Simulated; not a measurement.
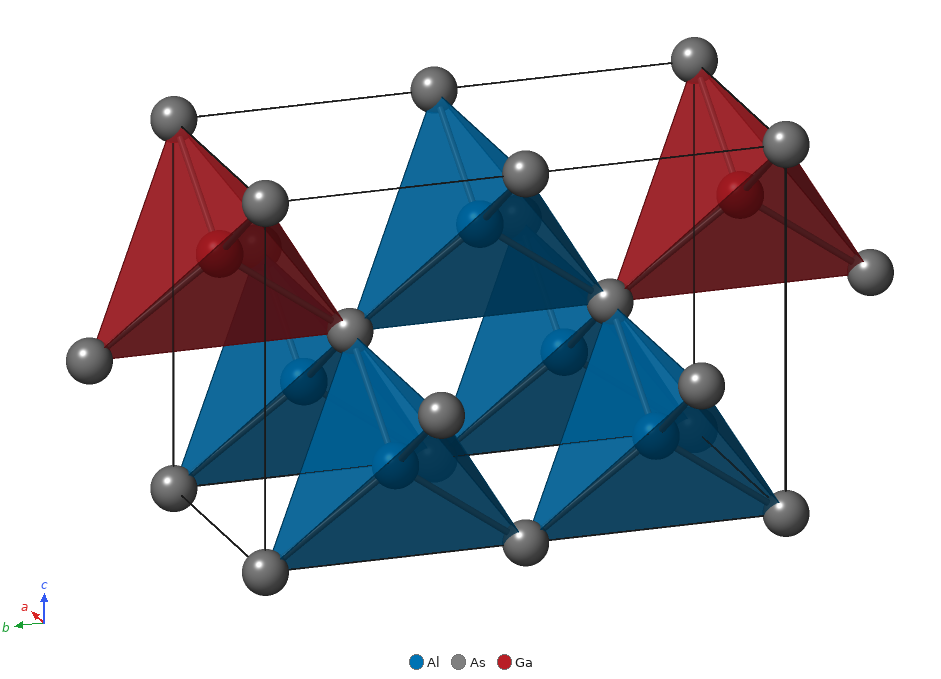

Structure drawing (polyhedral), viewed from a general direction. The conventional unit cell is outlined; an atom on or near a face, edge or corner is repeated at each equivalent position. Some neighbours outside the box are added.

Al₃GaAs₄, space group Pmm2 (No. 25), a = 4.02 Å, b = 8.03 Å, c = 5.67 Å, α = 90.00°, β = 90.00°, γ = 90.00°.

Run with an electronic-structure code, difference of finished runs, DFT, HSE06, plane waves, PAW and these settings: wavefunction cutoff 420 eV.

Is it conducting or gapped at this level?

A semiconductor at this level, with a gap of 2.08 eV.

It goes back to a structure type filled with these elements by a generator (whether the compound takes this form wasn't checked). Earlier steps of the study, as a rule a relaxation of our own, may have changed the cell and positions, so they can lie some per cent off the listed ones. It was run through an electronic-structure code as a DFT input.
